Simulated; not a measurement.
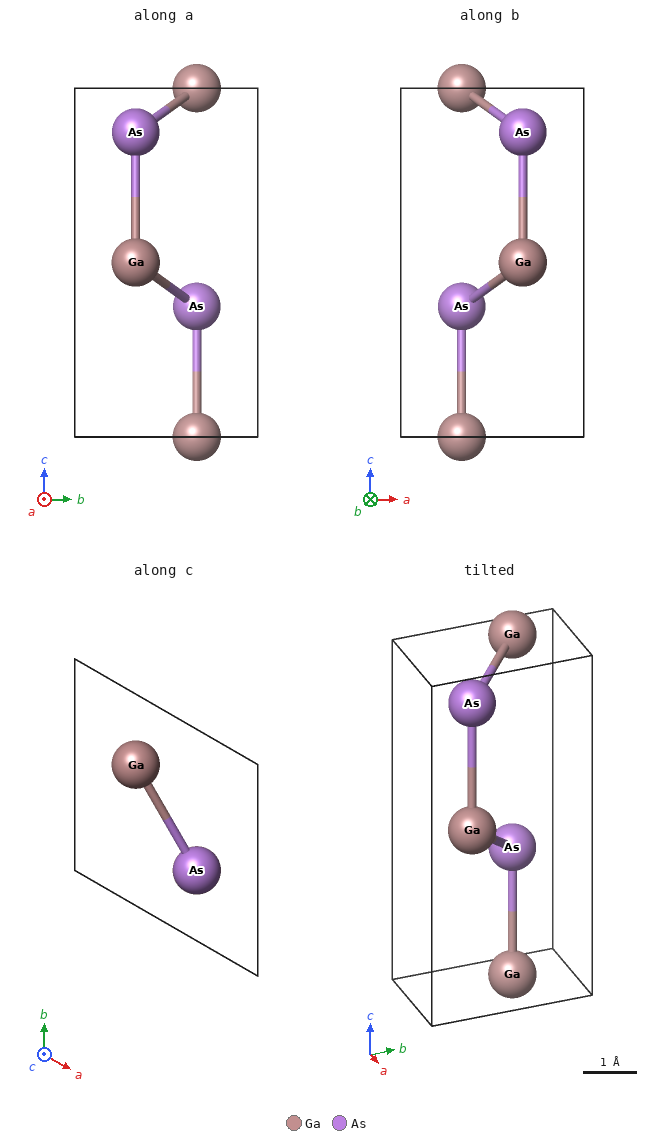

Shown here is a ball-and-stick view of the crystal, taken along the a axis, along the b axis, along the c axis and slightly off an axis. The conventional unit cell is drawn as a box.

Lattice parameters: a = 3.994 Å, b = 3.994 Å, c = 6.585 Å, α = 90.00°, β = 90.00°, γ = 120.00°. Put a along x and b in the xy plane.

Q: Record the structure as a POSCAR file.

A:
```
Ga As
1.0
     3.994    0.000    0.000
    -1.997    3.459    0.000
     0.000    0.000    6.585
Ga As
2 2
Direct
  0.3333 0.6667 0.0006
  0.6667 0.3333 0.5006
  0.3333 0.6667 0.3744
  0.6667 0.3333 0.8744
```

The structure comes from a structure type filled with these elements by a generator (whether the compound takes this form wasn't checked). The picture shows the end point of a geometry optimisation with DFT, r2SCAN, plane waves, PAW.

The r2SCAN relaxation behind this (4 atoms in its input) needed 28 s on 2 threads of Arm Neoverse V1, with a peak memory of 0.54 GiB. The host was shared with other jobs. The program was a development build.
